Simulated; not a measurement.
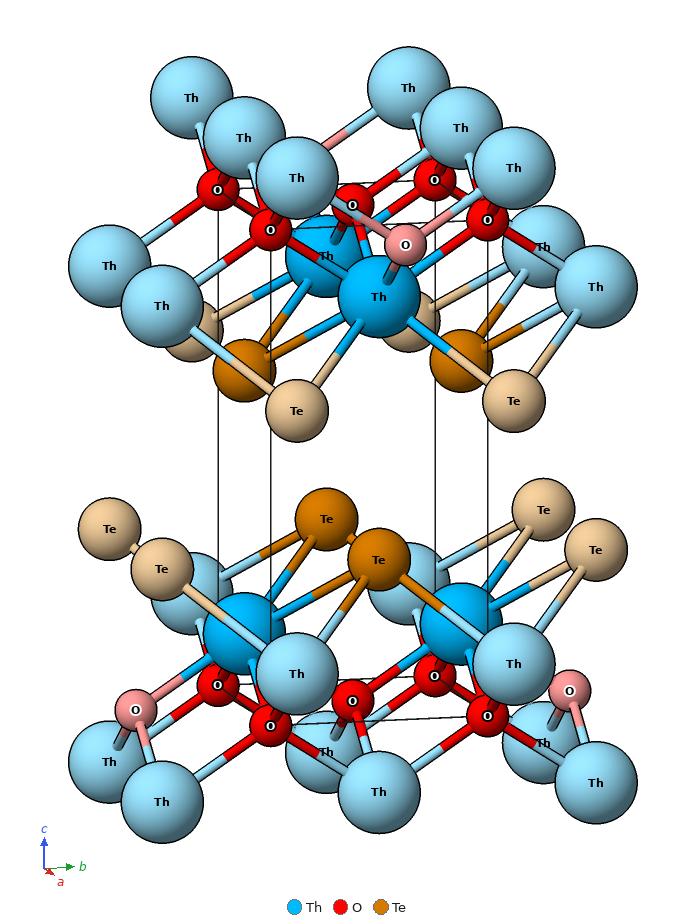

Structure drawing (ball-and-stick), viewed slightly off an axis. Lines trace the edges of the conventional unit cell. Atoms just outside the outline that bond to atoms inside are added, in fainter colours.

ThTeO, PbFCl type, space group P4/nmm (No. 129), a = 4.037 Å, b = 4.037 Å, c = 9.126 Å, α = 90.00°, β = 90.00°, γ = 90.00°. Origin of the cell: a structure type known for this compound. Earlier steps of the study may have refined or changed the cell and positions. An electronic-structure calculation with the program was run on it.

This one geometry was computed with an electronic-structure code (DFT, plane waves, PAW) at five levels of theory: PBE with spin-orbit coupling, r2SCAN, PBEsol, HSE06 and LDA.

### Which level gives the highest pressure at this volume, and what does that say about its equilibrium volume?

Highest: PBE with spin-orbit coupling (-0.1 GPa) and r2SCAN (-0.4 GPa), which points to the largest equilibrium volume. Lowest, with the smallest volume: LDA (-5.6 GPa). Levels within 0.5 GPa of each other can't be told apart.

### How does the band gap change with the level of theory?

PBE with spin-orbit coupling: a gap of 0.44 eV on the k-mesh; PBEsol: a gap of 0.68 eV on the k-mesh; LDA: a gap of 0.69 eV on the k-mesh; r2SCAN: a gap of 1.11 eV on the k-mesh; HSE06: a gap of 1.46 eV on the k-mesh.

### Collect the results in a table.

| level | cutoff (eV) | k-mesh of the run's cell | gap (eV) | pressure (GPa) |
| --- | --- | --- | --- | --- |
| PBE with spin-orbit coupling | 420 | 8×8×4 | 0.44 | -0.1 |
| r2SCAN | 500 | 8×8×4 | 1.11 | -0.4 |
| PBEsol | 420 | 8×8×4 | 0.68 | -3.6 |
| HSE06 | 420 | 4×4×2 | 1.46 | -1.7 |
| LDA | 420 | 8×8×4 | 0.69 | -5.6 |

Gaps are taken on the k-mesh, the band path or extra points of each run.

Wall time of the runs with 6 atoms in the input: LDA single point, 5.2 s; PBEsol single point, 5.4 s; r2SCAN single point, 12 s; HSE06 single point, 34 s; PBE single point with spin-orbit coupling, 56 s. They ran on 4 threads of Arm Neoverse V2. Launch command: `dft run input.yaml --threads 4 --pin off --max-ram 8192MiB --backend cpu --events-out ev --progress --plain --runs-dir out`. The times give a sense of scale, and aren't a controlled comparison. The hosts were shared, so the times are rough. The program was a development build.
